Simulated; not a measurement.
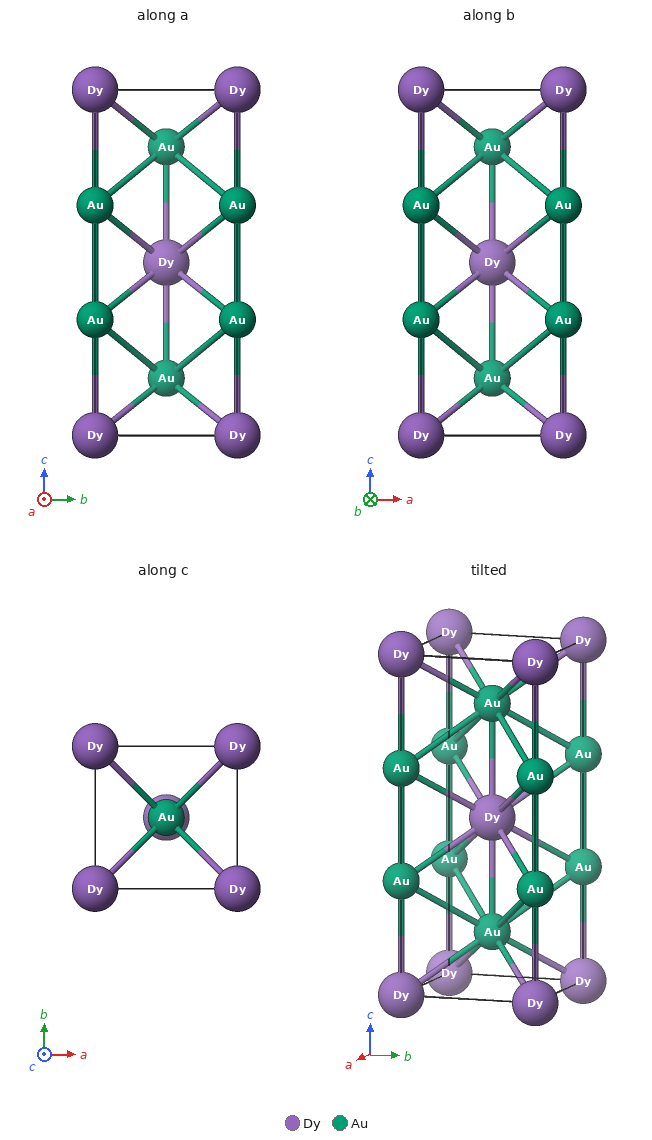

Structure drawing (ball-and-stick), viewed along the a axis, along the b axis, along the c axis and slightly off an axis. The drawn cell (a repeat of the simulation cell) is drawn as a box.

Lattice parameters: a = 3.7448 Å, b = 3.7479 Å, c = 9.0971 Å, α = 90.000°, β = 90.000°, γ = 90.000°.

**Set out the cell and atoms as a CIF in P1 with every atom of the cell, with free fractional coordinates to two decimals.**

```cif
data_structure
_symmetry_space_group_name_H-M 'P 1'
_symmetry_Int_Tables_number 1
_cell_length_a 3.7448
_cell_length_b 3.7479
_cell_length_c 9.0971
_cell_angle_alpha 90.000
_cell_angle_beta 90.000
_cell_angle_gamma 90.000
_cell_volume 127.68
loop_
_atom_site_label
_atom_site_type_symbol
_atom_site_fract_x
_atom_site_fract_y
_atom_site_fract_z
_atom_site_occupancy
Dy1 Dy 0.00 0.00 0.00 1
Au1 Au 0.00 0.00 0.33 1
Au2 Au 0.00 0.00 0.67 1
Au3 Au 0.50 0.50 0.17 1
Dy2 Dy 0.50 0.50 0.50 1
Au4 Au 0.50 0.50 0.83 1
```

The initial geometry was a structure type known for this compound. Earlier steps of the study may have refined or changed the cell and positions. The program was used for an electronic-structure calculation on it.

At this level of theory the cell isn't at rest (compressed, at 6 GPa), so its distances can differ from those at equilibrium, the more so the softer the solid.

Run time: the PBE+U single point behind this (3 atoms in its input) needed 40 s of wall time on 2 threads of Arm Neoverse V2, with a peak memory of 1.1 GiB. Launch command: `dft run input.yaml --threads 2 --pin off --max-ram 2662MiB --backend cpu --events-out ev --progress --plain --runs-dir out`. The host was shared with other jobs. The program was a development build.
